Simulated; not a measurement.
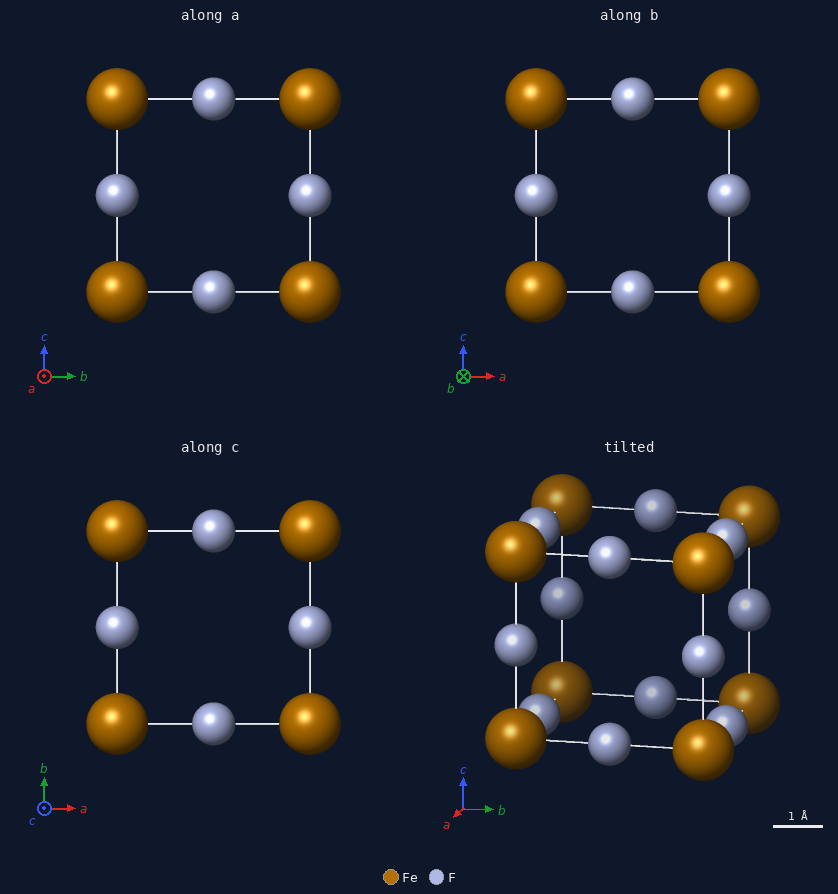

We look at a spheres-only model of the crystal along the a axis, along the b axis, along the c axis and slightly off an axis. The wireframe shows the conventional unit cell.

Lattice parameters: a = 3.958 Å, b = 3.958 Å, c = 3.958 Å, α = 90.00°, β = 90.00°, γ = 90.00°. Put a along x and b in the xy plane.

Q: Put the structure into a POSCAR file.

A:
```
Fe F
1.0
     3.958    0.000    0.000
     0.000    3.958    0.000
     0.000    0.000    3.958
Fe F
1 3
Direct
  0.0000 0.0000 0.0000
  0.5000 0.0000 0.0000
  0.0000 0.5000 0.0000
  0.0000 0.0000 0.5000
```

About the cell: it is a generated cell, made by putting these elements into a known structure type (the compound may or may not exist in this form), and it is unrelaxed. It was the input of a calculation with the program.

At this level of theory the cell isn't at rest (stretched, at -7 GPa), so its distances can differ from those at equilibrium, the more so the softer the solid.

Run time: the run behind this (8 atoms in its input) took 1.9 min of wall time on one thread (processor not recorded). The program was a development build.
